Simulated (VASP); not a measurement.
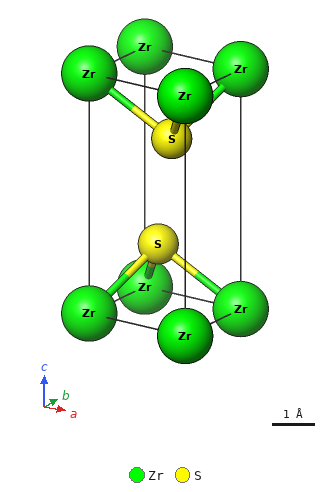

*The structure as given in the input (ball-and-stick view of the cell of the calculation, seen slightly off an axis).*

Near neighbours in the crystal (not all of them lie inside the picture): Zr has 6 S at 2.57 Å; S has 3 Zr at 2.57 Å.

## Run report: ZrS₂, band-structure calculation

ZrS₂ (3 atoms in the cell), computed with DFT, PBEsol, plane waves, PAW (VASP 6.6.1).

The structure was built on a prototype by a generator. The geometry comes from this level: r2scan-rvv10.

**OSZICAR**
```
N       E                     dE             d eps       ncg     rms          rms(c)
DAV:   1     0.164336706886E+03    0.16434E+03   -0.11920E+04  2622   0.116E+03
DAV:   2    -0.147278021180E+02   -0.17906E+03   -0.17457E+03  3387   0.275E+02
DAV:   3    -0.243769193411E+02   -0.96491E+01   -0.95994E+01  4398   0.582E+01
DAV:   4    -0.245753872241E+02   -0.19847E+00   -0.19803E+00  3641   0.760E+00
DAV:   5    -0.245810900313E+02   -0.57028E-02   -0.57013E-02  3866   0.107E+00    0.163E+01
DAV:   6    -0.226299585711E+02    0.19511E+01   -0.57150E+00  2895   0.135E+01    0.757E+00
DAV:   7    -0.225517917881E+02    0.78167E-01   -0.52120E-01  3521   0.393E+00    0.356E+00
DAV:   8    -0.225495708361E+02    0.22210E-02   -0.80996E-02  3294   0.166E+00    0.658E-01
DAV:   9    -0.225487971045E+02    0.77373E-03   -0.92577E-03  3074   0.617E-01    0.467E-01
DAV:  10    -0.225490121022E+02   -0.21500E-03   -0.26600E-03  3098   0.357E-01    0.308E-01
DAV:  11    -0.225488773277E+02    0.13477E-03   -0.44963E-04  2997   0.141E-01    0.527E-02
DAV:  12    -0.225488944593E+02   -0.17132E-04   -0.85026E-05  2976   0.482E-02    0.364E-02
DAV:  13    -0.225488905250E+02    0.39343E-05   -0.91120E-06  3239   0.150E-02    0.110E-02
DAV:  14    -0.225488903451E+02    0.17990E-06   -0.86439E-07  3464   0.417E-03    0.402E-03
DAV:  15    -0.225488904644E+02   -0.11925E-06   -0.35809E-07  2965   0.330E-03    0.329E-03
DAV:  16    -0.225488903885E+02    0.75903E-07   -0.88362E-08  1979   0.163E-03
   1 F= -.22548890E+02 E0= -.22548890E+02  d E =-.108979E-58
       N       E                     dE             ncg
DAV:   1     0.241795871483E+04   -0.39212E+04      266
DAV:   2     0.115755155358E+04   -0.12604E+04      338
DAV:   3     0.108495902813E+04   -0.72593E+02      460
DAV:   4     0.108377236017E+04   -0.11867E+01      350
DAV:   5     0.108374394191E+04   -0.28418E-01      395
DAV:   6     0.108374355051E+04   -0.39140E-03      366
DAV:   7     0.108374354437E+04   -0.61388E-05      384
DAV:   8     0.108374354433E+04   -0.36149E-07      350
```

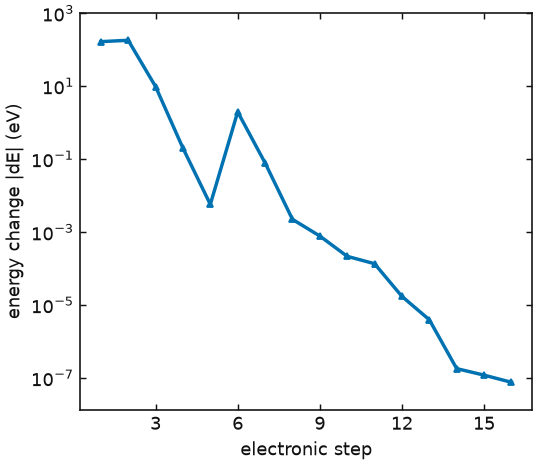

*Convergence of the self-consistent field: energy change |dE| against the electronic step.*

It takes 16 electronic steps. The density is held fixed in the first few steps, and dE rises again when its update begins.

**Parts of OUTCAR**
```
k-points           NKPTS =     69   k-points in BZ     NKDIM =     69   number of bands    NBANDS=     19

   NELECT =      24.0000    total number of electrons

   dimension x,y,z NGX =    28 NGY =   28 NGZ =   48
   dimension x,y,z NGXF=    56 NGYF=   56 NGZF=   96

  energy-cutoff  :      520.00
  volume of cell :       68.48
      direct lattice vectors                 reciprocal lattice vectors
     3.674399082 -0.000000000  0.000000000     0.272153345  0.157127807  0.000000000
    -1.837199541  3.182122949  0.000000000     0.000000000  0.314255614  0.000000000
     0.000000000  0.000000000  5.856856277     0.000000000  0.000000000  0.170740061

 k-points in reciprocal lattice and weights: KPOINTS created by Atomic Simulation Env
   0.00000000  0.00000000  0.00000000       0.002
   0.08333333  0.00000000  0.00000000       0.010
   0.16666667  0.00000000  0.00000000       0.010
   0.25000000  0.00000000  0.00000000       0.010
   0.33333333  0.00000000  0.00000000       0.010
   0.41666667  0.00000000  0.00000000       0.010
   0.50000000  0.00000000  0.00000000       0.005
   0.08333333  0.08333333  0.00000000       0.010
   0.16666667  0.08333333  0.00000000       0.021
   0.25000000  0.08333333  0.00000000       0.021
   0.33333333  0.08333333  0.00000000       0.021
   0.41666667  0.08333333  0.00000000       0.021
   0.16666667  0.16666667  0.00000000       0.010
   0.25000000  0.16666667  0.00000000       0.021
   0.33333333  0.16666667  0.00000000       0.021
   0.41666667  0.16666667  0.00000000       0.010
   0.25000000  0.25000000  0.00000000       0.010
   0.33333333  0.25000000  0.00000000       0.021
   0.33333333  0.33333333  0.00000000       0.003
   0.00000000  0.00000000  0.25000000       0.003
   0.08333333  0.00000000  0.25000000       0.010
  -0.00000000  0.08333333  0.25000000       0.010
   0.16666667  0.00000000  0.25000000       0.010
  -0.00000000  0.16666667  0.25000000       0.010
   0.25000000  0.00000000  0.25000000       0.010
   0.00000000  0.25000000  0.25000000       0.010
   0.33333333  0.00000000  0.25000000       0.010
  -0.00000000  0.33333333  0.25000000       0.010
   0.41666667  0.00000000  0.25000000       0.010
  -0.00000000  0.41666667  0.25000000       0.010
   0.50000000  0.00000000  0.25000000       0.010
   0.08333333  0.08333333  0.25000000       0.021
   0.16666667  0.08333333  0.25000000       0.021
  -0.08333333  0.25000000  0.25000000       0.021
   0.25000000  0.08333333  0.25000000       0.021
  -0.08333333  0.33333333  0.25000000       0.021
   0.33333333  0.08333333  0.25000000       0.021
  -0.08333333  0.41666667  0.25000000       0.021
   0.41666667  0.08333333  0.25000000       0.021
  -0.08333333  0.50000000  0.25000000       0.021
   0.16666667  0.16666667  0.25000000       0.021
   0.25000000  0.16666667  0.25000000       0.021
  -0.16666667  0.41666667  0.25000000       0.021
   0.33333333  0.16666667  0.25000000       0.021
  -0.16666667  0.50000000  0.25000000       0.021
   0.41666667  0.16666667  0.25000000       0.021
   0.25000000  0.25000000  0.25000000       0.021
   0.33333333  0.25000000  0.25000000       0.021
  -0.25000000 -0.41666667  0.25000000       0.021
   0.33333333  0.33333333  0.25000000       0.007
   0.00000000  0.00000000  0.50000000       0.002
   0.08333333  0.00000000  0.50000000       0.010
   0.16666667  0.00000000  0.50000000       0.010
   0.25000000  0.00000000  0.50000000       0.010
   0.33333333  0.00000000  0.50000000       0.010
   0.41666667  0.00000000  0.50000000       0.010
   0.50000000  0.00000000  0.50000000       0.005
   0.08333333  0.08333333  0.50000000       0.010
   0.16666667  0.08333333  0.50000000       0.021
   0.25000000  0.08333333  0.50000000       0.021
   0.33333333  0.08333333  0.50000000       0.021
   0.41666667  0.08333333  0.50000000       0.021
   0.16666667  0.16666667  0.50000000       0.010
   0.25000000  0.16666667  0.50000000       0.021
   0.33333333  0.16666667  0.50000000       0.021
   0.41666667  0.16666667  0.50000000       0.010
   0.25000000  0.25000000  0.50000000       0.010
   0.33333333  0.25000000  0.50000000       0.021
   0.33333333  0.33333333  0.50000000       0.003

 E-fermi :   4.7009

 k-point     1 :       0.0000    0.0000    0.0000
  band No.  band energies     occupation
      1     -44.3587      2.00000
      2     -22.4600      2.00000
      3     -22.3049      2.00000
      4     -22.3049      2.00000
      5      -8.1828      2.00000
      6      -6.6578      2.00000
      7       0.0466      2.00000
      8       1.6871      2.00000
      9       1.6871      2.00000
     10       4.4186      2.00000
     11       4.4186      2.00000
     12       4.5777      2.00000
     13       6.0311      0.00000
     14       6.0311      0.00000
     15       6.8366      0.00000
     16       9.4243      0.00000
     17       9.4243      0.00000
     18      10.1624      0.00000
     19      10.1918      0.00000

 k-point     2 :       0.0833    0.0000    0.0000
  band No.  band energies     occupation
      1     -44.3574      2.00000
      2     -22.4561      2.00000
      3     -22.3230      2.00000
      4     -22.3087      2.00000
      5      -8.1100      2.00000
      6      -6.6777      2.00000
      7       0.1449      2.00000
      8       1.6163      2.00000
      9       1.7326      2.00000
     10       3.9245      2.00000
     11       4.2019      2.00000
     12       4.5887      2.00000
     13       6.1134      0.00000
     14       6.2793      0.00000
     15       6.9107      0.00000
     16       9.1492      0.00000
     17       9.4015      0.00000
     18      10.5136      0.00000
     19      10.7768      0.00000

 k-point     3 :       0.1667    0.0000    0.0000
  band No.  band energies     occupation
      1     -44.3540      2.00000
      2     -22.4457      2.00000
      3     -22.3722      2.00000
      4     -22.3193      2.00000
      5      -7.9059      2.00000
      6      -6.7309      2.00000
      7       0.4236      2.00000
      8       1.4799      2.00000
      9       1.8488      2.00000
     10       2.9512      2.00000
     11       3.8063      2.00000
     12       4.4764      2.00000
     13       6.0684      0.00000
     14       6.7463      0.00000
     15       7.1412      0.00000
     16       9.0720      0.00000
     17       9.4139      0.00000
     18      11.2708      0.00000
     19      11.8295      0.00000

 k-point     4 :       0.2500    0.0000    0.0000
  band No.  band energies     occupation
      1     -44.3492      2.00000
      2     -22.4415      2.00000
      3     -22.4281      2.00000
      4     -22.3337      2.00000
      5      -7.6159      2.00000
      6      -6.7968      2.00000
      7       0.8039      2.00000
      8       1.4052      2.00000
      9       1.9764      2.00000
     10       1.9894      2.00000
     11       3.4772      2.00000
     12       4.0780      2.00000
     13       5.9029      0.00000
     14       7.1561      0.00000
     15       7.4630      0.00000
     16       9.4029      0.00000
     17       9.5823      0.00000
     18      11.9300      0.00000
     19      12.6979      0.00000

 k-point     5 :       0.3333    0.0000    0.0000
  band No.  band energies     occupation
      1     -44.3445      2.00000
      2     -22.5045      2.00000
      3     -22.4157      2.00000
      4     -22.3481      2.00000
      5      -7.3271      2.00000
      6      -6.8342      2.00000
      7       0.7934      2.00000
      8       1.4225      2.00000
      9       1.6890      2.00000
     10       2.0437      2.00000
     11       3.3024      2.00000
     12       3.4859      2.00000
     13       5.7362      0.00000
     14       7.4517      0.00000
     15       7.7930      0.00000
     16       9.8725      0.00000
     17       9.8821      0.00000
     18      11.9492      0.00000
     19      12.6445      0.00000

 [... the levels of 63 k-points are left out ...]

 k-point    69 :       0.3333    0.3333    0.5000
  band No.  band energies     occupation
      1     -44.3374      2.00000
      2     -22.4860      2.00000
      3     -22.4860      2.00000
      4     -22.3950      2.00000
      5      -6.8639      2.00000
      6      -6.8639      2.00000
      7       0.9579      2.00000
      8       0.9579      2.00000
      9       1.4254      2.00000
     10       2.4803      2.00000
     11       2.7251      2.00000
     12       2.7251      2.00000
     13       6.7678      0.00000
     14       7.3493      0.00000
     15       7.3493      0.00000
     16      10.1070      0.00000
     17      10.1070      0.00000
     18      12.5830      0.00000
     19      13.0797      0.00000

  Total       -1.0390696     -1.0390696     -0.3134090      0.0000000      0.0000000      0.0000000
  in kB      -24.3101351    -24.3101351     -7.3325357      0.0000000      0.0000000      0.0000000
  external PRESSURE =     -18.6509353 kB  Pullay stress =       0.0000000 kB

 POSITION                                       TOTAL-FORCE (eV/Angst)
 -----------------------------------------------------------------------------------
      0.00000      0.00000      0.00000        -0.000000      0.000000      0.000000
      0.00000      2.12142      1.44215         0.000000     -0.000000     -0.116084
      1.83720      1.06071      4.41471        -0.000000      0.000000      0.116084
 -----------------------------------------------------------------------------------
    total drift:                               -0.000000     -0.000000     -0.000000

  FREE ENERGIE OF THE ION-ELECTRON SYSTEM (eV)
  ---------------------------------------------------
  free  energy   TOTEN  =       -22.5488903885 eV

  energy  without entropy=      -22.5488903885  energy(sigma->0) =      -22.54889039
```

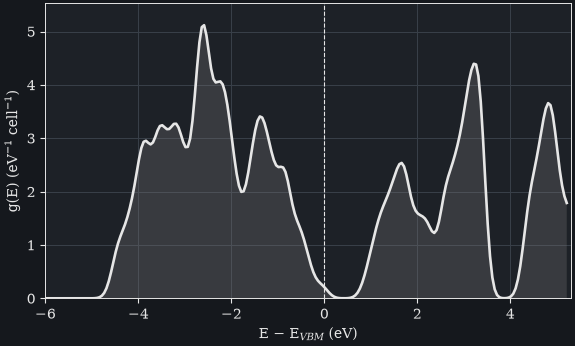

*Density of states (the curve is built from the levels of the k mesh with Gaussians 0.3 eV wide, which also blur the band edges), with energies from the valence-band top.*

There is a gap of 0.81 eV on the k-point mesh. Small ripples come from the finite k-point mesh.

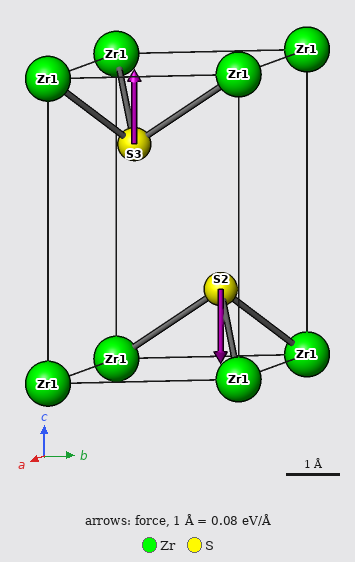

*Forces on the atoms as pink arrows (ball-and-stick view of the cell of the calculation, seen slightly off an axis; atoms are numbered from 1 in the order of the input).*

The largest act on S2, S3 (0.12 eV/Å). The geometry is not a stationary point of this energy.

The run was set up as follows.

**INCAR**
```
ENCUT = 520.000000
SIGMA = 0.010000
EDIFF = 1.00e-07
GGA = PS
PREC = Accurate
IBRION = -1
ISIF = 2
ISMEAR = 0
NBANDS = 19
NELM = 120
NSW = 0
LASPH = .TRUE.
LCHARG = .TRUE.
LELF = .TRUE.
LWAVE = .FALSE.
LREAL = .FALSE.
```

**KPOINTS**
```
KPOINTS created by Atomic Simulation Environment
0
Gamma
12 12 4
0 0 0
```

**KPOINTS_OPT**
```
special points
7
Reciprocal
0.0000000000 0.0000000000 0.0000000000 1
0.5000000000 0.0000000000 0.0000000000 1
0.3333333333 0.3333333333 0.0000000000 1
0.0000000000 0.0000000000 0.5000000000 1
0.5000000000 0.0000000000 0.5000000000 1
0.3333333333 0.3333333333 0.5000000000 1
0.0000000000 0.0833333333 0.0000000000 1
```

**POSCAR**
```
Zr S
 1.0000000000000000
     3.6743990824567114   -0.0000000000291475    0.0000000000000000
    -1.8371995412031135    3.1821229490643184    0.0000000000000000
     0.0000000000000000    0.0000000000000000    5.8568562771081467
 Zr  S
   1   2
Cartesian
  0.0000000000000000 -0.0000000000000000 -0.0000000000000000
  0.0000000000168281  2.1214152993664959  1.4421481278887305
  1.8371995412367694  1.0607076496686745  4.4147081492194165
```

Launch command:
```bash
mpirun -np 1 vasp_std
```

**Key numbers**

| quantity | value |
| --- | --- |
| outcome | converged |
| space group (tolerance 0.01 Å) | P-3m1 (164) |
| electrons treated | 24 |
| free energy | −22.5489 eV |
| Fermi energy | 4.701 eV |
| band gap | 0.81 eV |
| pressure | −1.87 GPa |
| largest force (length of the vector) | 0.116 eV/Å |
| hardware | 1 CPU thread, shared host |
| wall time | 39 s |
| peak memory | 0.26 GiB |

Hardware: one MPI rank of Intel Xeon 6975P-C. The machine was shared with other jobs.
